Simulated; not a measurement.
Single-point calculation, with input and output: LuHg (part 3 of 3)

LuHg (slab, 8 atoms in the cell); DFT, PBEsol, plane waves, PAW, no spin polarisation; cutoff 420 eV, 10×7×1 k-mesh, Gaussian smearing of 0.1 eV. Some settings of this run were made unusual or wrong on purpose.

Geometry of the input (Å; fractional positions):
```
3.5897  0.0000  0.0000
0.0000  5.0766  0.0000
0.0000  0.0000  22.6148
Lu 0.0000  0.5000  0.3319
Hg 0.5000  0.0000  0.3324
Lu 0.0000  0.0000  0.4443
Hg 0.5000  0.5000  0.4437
Lu 0.0000  0.5000  0.5557
Hg 0.5000  0.0000  0.5563
Lu 0.0000  0.0000  0.6681
Hg 0.5000  0.5000  0.6676
```

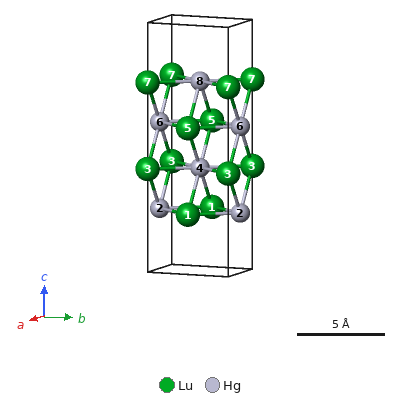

*The input geometry (ball-and-stick view of the cell of the calculation, with the vacuum cut short, seen slightly off an axis; atoms are numbered from 1 in the order of the input). An atom can appear more than once, as a periodic image.*

Output, continued
```
--- Forces (eV/Å), atoms counted from 1 ---
  atom   1  Lu     0.00000000     0.00000000    -0.00412234
  atom   2  Hg     0.00000000     0.00000000     0.00508356
  atom   3  Lu     0.00000000     0.00000000    -0.00743106
  atom   4  Hg     0.00000000     0.00000000    -0.01960119
  atom   5  Lu     0.00000000     0.00000000     0.00743181
  atom   6  Hg     0.00000000     0.00000000     0.01960443
  atom   7  Lu     0.00000000     0.00000000     0.00412094
  atom   8  Hg     0.00000000     0.00000000    -0.00508600
  max |Σ_I F_I| component: 1.54e-7 eV/Å
--- Band table (eV; the first three rows and the last of 24) ---
  k-point 0: bands = ["-110.1013", "-110.1013", "-109.9357", "-109.9357", "-58.4555", "-58.4537", "-58.4503", "-58.4501", "-58.4500", "-58.4483", "-58.3120", "-58.3120", "-58.2929", "-58.2929", "-58.2556", "-58.2555", "-51.5982", "-51.5981", "-51.2555", "-51.2494", "-22.3404", "-22.3403", "-22.2497", "-22.2484", "-22.0974", "-22.0974", "-21.9949", "-21.9672", "-21.9100", "-21.8819", "-21.8521", "-21.8351", "-3.0125", "-2.4868", "-2.4055", "-2.3690", "-2.3431", "-2.2234", "-2.2195", "-2.1225", "-2.0981", "-2.0284", "-1.9954", "-1.9855", "-1.9061", "-1.8218", "-1.7607", "-1.7307", "-1.7180", "-1.5765", "-1.5564", "-1.5453", "-1.4781", "-1.3417", "-0.3499", "-0.3454", "-0.3449", "-0.3443", "-0.3346", "-0.3285", "-0.3089", "-0.3087", "-0.3084", "-0.3083", "-0.3076", "-0.3070", "-0.2843", "-0.2841", "-0.2755", "-0.0246", "-0.0105", "-0.0029", "0.0009", "0.0024", "0.0037", "0.0058", "0.0100", "0.0103", "0.0128", "0.0202", "0.0320", "0.0330", "0.0559", "0.7783", "4.2828", "4.4211", "4.8284", "5.1288", "5.2726", "5.4889", "5.7778", "5.9526", "6.5285", "6.6532", "6.7716", "7.2707", "7.2763", "8.0294", "8.1464", "8.3885", "8.6746", "8.9941", "9.1762", "9.2299", "9.3440", "9.4931", "9.5388", "9.8746"]
  k-point 1: bands = ["-110.1013", "-110.1013", "-109.9357", "-109.9357", "-58.4555", "-58.4539", "-58.4502", "-58.4500", "-58.4500", "-58.4484", "-58.3120", "-58.3120", "-58.2929", "-58.2929", "-58.2556", "-58.2555", "-51.5981", "-51.5981", "-51.2552", "-51.2497", "-22.3413", "-22.3404", "-22.2516", "-22.2514", "-22.0976", "-22.0976", "-21.9942", "-21.9740", "-21.9040", "-21.8828", "-21.8516", "-21.8362", "-2.8608", "-2.4320", "-2.3851", "-2.3427", "-2.3260", "-2.1713", "-2.1674", "-2.1113", "-2.0310", "-2.0046", "-1.9816", "-1.9813", "-1.8843", "-1.8343", "-1.7393", "-1.7307", "-1.7261", "-1.6474", "-1.5597", "-1.5457", "-1.4058", "-1.3729", "-0.3535", "-0.3446", "-0.3425", "-0.3424", "-0.3278", "-0.3267", "-0.3074", "-0.3072", "-0.3061", "-0.3048", "-0.3039", "-0.3023", "-0.2769", "-0.2769", "-0.1815", "-0.0286", "-0.0066", "0.0004", "0.0042", "0.0055", "0.0064", "0.0066", "0.0127", "0.0167", "0.0204", "0.0208", "0.0329", "0.0344", "0.0907", "0.7415", "3.4776", "3.5498", "4.7338", "5.1037", "5.5441", "5.7736", "5.8315", "5.9163", "6.3773", "6.4594", "6.9000", "7.0369", "7.3153", "7.8021", "7.8777", "8.4044", "8.5068", "8.6615", "9.1683", "9.2398", "9.2866", "9.3827", "9.5979", "9.6223"]
  k-point 2: bands = ["-110.1013", "-110.1013", "-109.9357", "-109.9357", "-58.4553", "-58.4543", "-58.4502", "-58.4500", "-58.4496", "-58.4486", "-58.3120", "-58.3120", "-58.2929", "-58.2929", "-58.2556", "-58.2555", "-51.5980", "-51.5980", "-51.2543", "-51.2504", "-22.3428", "-22.3409", "-22.2580", "-22.2557", "-22.0981", "-22.0981", "-21.9937", "-21.9853", "-21.8942", "-21.8844", "-21.8499", "-21.8393", "-2.4886", "-2.3196", "-2.3169", "-2.2954", "-2.2461", "-2.1105", "-2.0998", "-2.0351", "-1.9650", "-1.9505", "-1.9149", "-1.8647", "-1.8500", "-1.8425", "-1.7607", "-1.7246", "-1.7159", "-1.7067", "-1.5645", "-1.5475", "-1.5350", "-1.0707", "-0.3539", "-0.3465", "-0.3373", "-0.3369", "-0.3251", "-0.3244", "-0.3047", "-0.3046", "-0.3030", "-0.3020", "-0.2939", "-0.2913", "-0.2558", "-0.2558", "-0.0710", "-0.0478", "0.0037", "0.0044", "0.0086", "0.0112", "0.0118", "0.0168", "0.0170", "0.0193", "0.0256", "0.0311", "0.0417", "0.0471", "0.3316", "0.4313", "2.2692", "2.8964", "3.6095", "4.9265", "5.4414", "5.7695", "5.8836", "5.9192", "6.3171", "6.4981", "6.7463", "7.0693", "7.1299", "7.3731", "7.4071", "7.7580", "8.0357", "8.0925", "9.1374", "9.2416", "9.5475", "9.5893", "9.6180", "9.7030"]
  k-point 23: bands = ["-110.1013", "-110.1012", "-109.9356", "-109.9356", "-58.4547", "-58.4543", "-58.4541", "-58.4540", "-58.4489", "-58.4486", "-58.3117", "-58.3117", "-58.2968", "-58.2968", "-58.2553", "-58.2553", "-51.5926", "-51.5926", "-51.2474", "-51.2461", "-22.3243", "-22.3236", "-22.2727", "-22.2727", "-22.2371", "-22.2358", "-22.0303", "-22.0249", "-21.9706", "-21.9680", "-21.8689", "-21.8654", "-2.4807", "-2.4792", "-2.2647", "-2.2520", "-2.2122", "-2.1945", "-2.0772", "-2.0463", "-2.0304", "-2.0232", "-1.8746", "-1.8720", "-1.8490", "-1.8452", "-1.8192", "-1.7632", "-1.4653", "-1.3732", "-1.2960", "-1.2589", "-0.3476", "-0.3458", "-0.3433", "-0.3432", "-0.3411", "-0.3409", "-0.3172", "-0.3166", "-0.3097", "-0.3094", "-0.3034", "-0.3034", "-0.2821", "-0.2820", "-0.0502", "-0.0430", "-0.0133", "-0.0130", "-0.0129", "-0.0003", "0.0057", "0.0064", "0.0065", "0.0071", "0.0176", "0.0183", "0.0210", "0.0210", "0.7285", "0.9463", "1.2280", "1.2861", "3.1353", "3.7699", "4.3080", "4.6634", "4.7655", "5.0000", "5.9425", "6.0191", "6.2277", "6.4159", "6.4659", "6.5051", "7.0422", "7.4545", "8.2725", "8.5120", "8.5751", "8.6331", "8.7134", "8.8438", "9.2459", "9.2859", "9.9601", "10.2263"]
```

Timing: of two timed runs behind this (inputs of 8 atoms), the shorter took 3.8 min of wall time and the longer 4.8 min, on 4 threads of Arm Neoverse V1. Of these: PBEsol single point, 3.8 min. Launch command: `dft run input.yaml --threads 4 --pin off --max-ram 10240MiB --backend cpu --events-out ev --progress --plain --runs-dir out`. The hosts were shared with other jobs. The program was a development build.
